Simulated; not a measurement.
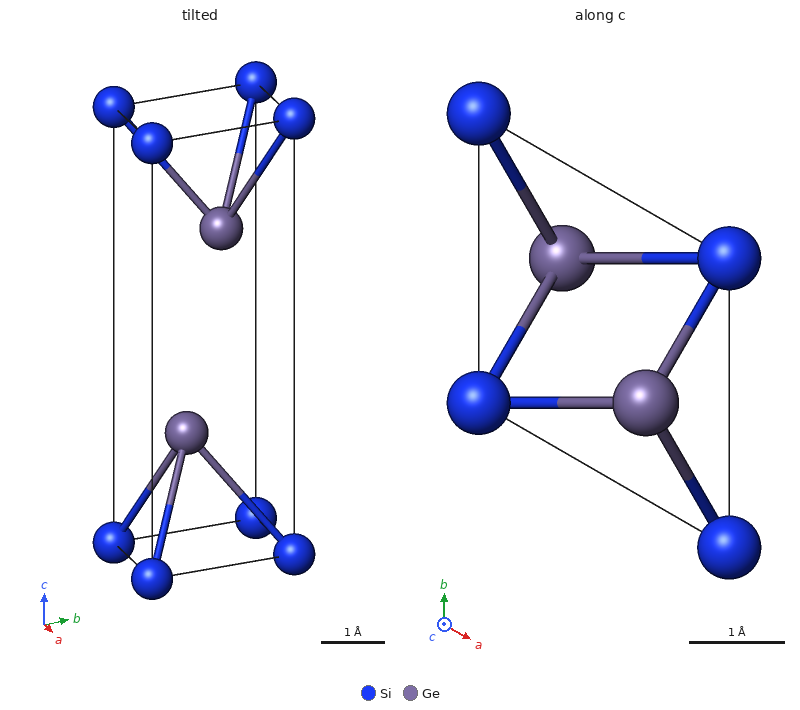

The image is a ball-and-stick drawing of a crystal, viewed slightly off an axis and along the c axis. The lines enclose the conventional unit cell; boundary atoms appear with their images. Cell: a = 3.05 Å, b = 3.05 Å, c = 7.11 Å, α = 90.00°, β = 90.00°, γ = 120.00°.

The model was built from a structure type filled with these elements by a generator (whether the compound takes this form wasn't checked). Earlier steps of the study may have refined or changed the cell and positions. It went into a calculation with the program.

Notes on the structure:

The formula is SiGe2. The structure has P-3m1 (No. 164) symmetry and a primitive hexagonal lattice. The cell holds 3 atoms (1 Si, 2 Ge), Z = 1. The neighbours of Si are six Ge at about 2.7 Å. Each Ge has three Si in a trigonal pyramidal arrangement at about 2.7 Å. The contacts within bonding distance build SiGe2 layers parallel to (001).

Electronic-structure method: DFT PBE, scalar-relativistic, plane waves, PAW. Parameters: a 420 eV plane-wave basis, an 18×18×8 k-point mesh, Gaussian smearing of 0.1 eV, no spin polarisation.

What does the calculation say: metal or gapped?

No gap: in this calculation bands cross the Fermi level.

What are the atomic charges by Bader's partition?

Si -0.06 e; Ge +0.03 e.

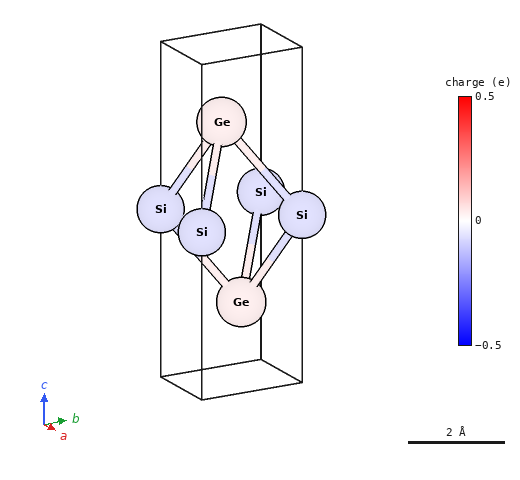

The atoms coloured by those charges. The run's cell of 3 atoms is drawn, so axes and origin can differ from the first picture.

Is this the optimised geometry for these settings?

Yes. All forces vanish to within 0.01 eV/Å. The pressure is 0.0 GPa, close to zero.

Time and hardware: the PBE single point behind this (3 atoms in its input) needed 1.9 min (wall time) on one thread of AMD EPYC 7571, with a peak memory of 0.71 GiB. Command: `dft run input.yaml --threads 1 --pin off --max-ram 2560MiB --backend cpu --events-out ev --progress --plain --runs-dir out`. The host was shared, and the program was a development build.
